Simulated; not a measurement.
## Electronic structure of Pd in real space

The calculation's input:

```
crystal:
  lattice:
    - [2.893453616, 0.0, 0.0]
    - [-1.446726808, 2.5058043361, 0.0]
    - [0.0, 0.0, 4.859105178]
  atoms:
    - { symbol: Pd, position: [0.3333333333, 0.6666666667, 0.25], spin: 0.349 }
    - { symbol: Pd, position: [0.6666666667, 0.3333333333, 0.75], spin: 0.349 }
hamiltonian:
  xc: revpbe
  pseudopotentials:
    kind: paw
    paw:
      Pd: "pseudopotentials/Pd.paw"
basis:
  ecutwfc: 420
  fft_grid_basis: typed
kpoints:
  mp_grid: { grid: [15, 15, 8], shift: [0, 0, 0] }
magnetization:
  spin_polarized: true
scf:
  occupations: { method: fermi_dirac, width: 0.05 }
  lower_state_search: "off"
output:
  stress: true
  write_density: true
  write_potential: true
  elf: true
  volumetric_format: npy
```

Below, planes, directions and counts refer to the conventional cell (a = 2.89 Å, b = 2.89 Å, c = 4.86 Å, α = 90.00°, β = 90.00°, γ = 120.00°).

Space group P6₃/mmc; set up as Pd, hcp; a generated structure, not necessarily the stable one; changed on purpose from its base cell (volume × 1.12); computed pressure about −12 GPa in this cell; spin-polarised.

All numbers below come from an electronic-structure code, DFT, revPBE, plane waves (420 eV) with PAW, scalar-relativistic.

The density is the valence pseudo-density of a PAW calculation; it isn't the true density close to the nuclei.

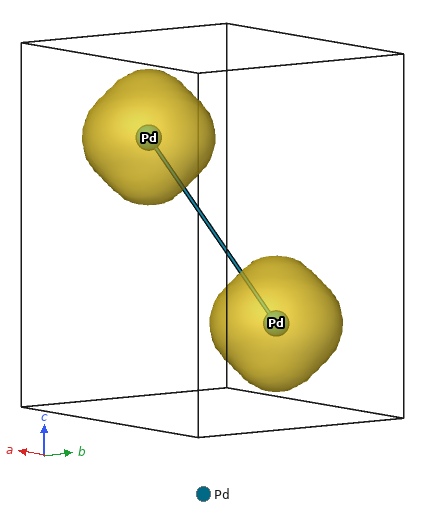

Figure 1. Isosurfaces of the spin density (up minus down) at +0.05 (yellow) and −0.05 e/Å³ (cyan), seen at an oblique angle. Sticks mark near contacts.

Where is the spin, and how is it ordered?

The spin density sits on Pd: +0.4 μB (×2) in one cell of 2 atoms: parallel moments (a ferromagnetic arrangement) in this solution. The cell of the calculation (2 atoms) carries 0.8 μB of net spin moment. Only one sign reaches the isovalue.

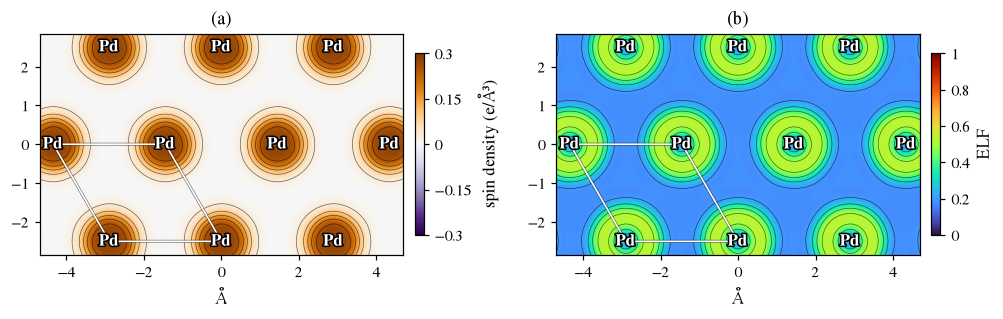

Figure 2. (a) spin density; (b) electron localisation function on the (001) plane of the conventional cell.

What does the map show?

- Atoms in the plane: Pd.
- Pd–Pd (2.89 Å): the ELF is about 0.20 at the midpoint; no localised pair shows between them.
- The features right at Pd lie inside the PAW spheres, where the map follows smoothed inner orbitals and isn't to be read closely.

Does the calculation make it a metal, or give it a gap?

It has no gap at the Fermi level in this calculation.

Timing: the revPBE equation of state behind this (2 atoms in its input) took 8.3 s of wall time on 2 threads (processor not recorded). The program was a development build.
